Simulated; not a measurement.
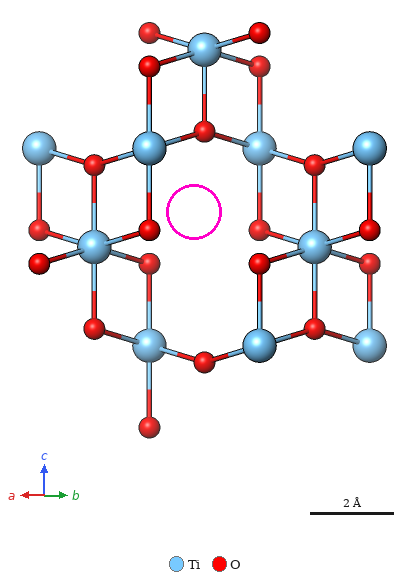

Perfect TiO2. Style: ball-and-stick. Shown: the atoms within 5.4 Å of one point, in a slice 4.2 Å thick across the line of sight, along [110].

All numbers below come from DFT, PBEsol, PAW, plane waves. Set-up: plane-wave cutoff 420 eV; k-point mesh 1 × 1 × 1; mesh shifted by (0.25, 0.25, 0.25); no spin polarisation. Fermi-Dirac smearing of 0.01 eV. The axes drawn are those of the host's conventional cell.

An extra oxygen atom is put between the host's atoms (an interstitial) at the ringed place, in charge state 0. The supercell has 108 sites, and the atoms are relaxed at the host's cell.

### Predict the relaxed surroundings of the defect.

The O atom starts at a place that has, in the undisturbed host, about 4 O at 1.97 to 1.98 Å around it and ends with 1 O at 1.44 Å. Of the host's atoms, an oxygen atom moves furthest from its site, by 0.72 Å. The O atom itself moves about 1.26 Å from where it was put, the exact value depending on how a shift of the host is counted.

The relaxed defect, seen from the same direction:

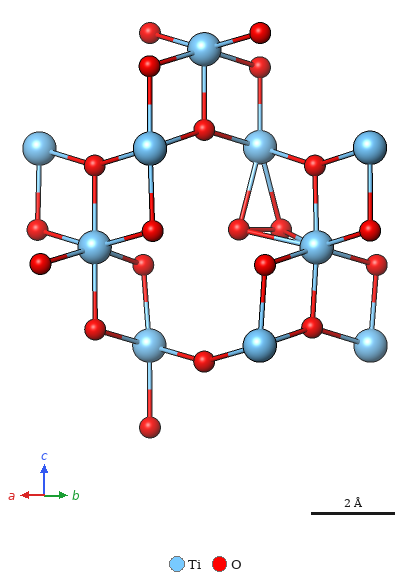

Timing: the PBEsol relaxation behind this (109 atoms in its input) took 10 s of wall time on one NVIDIA GB200 GPU, with 8 threads of Arm Neoverse V2. The machine was shared, so the time is rough. The program was a development build.
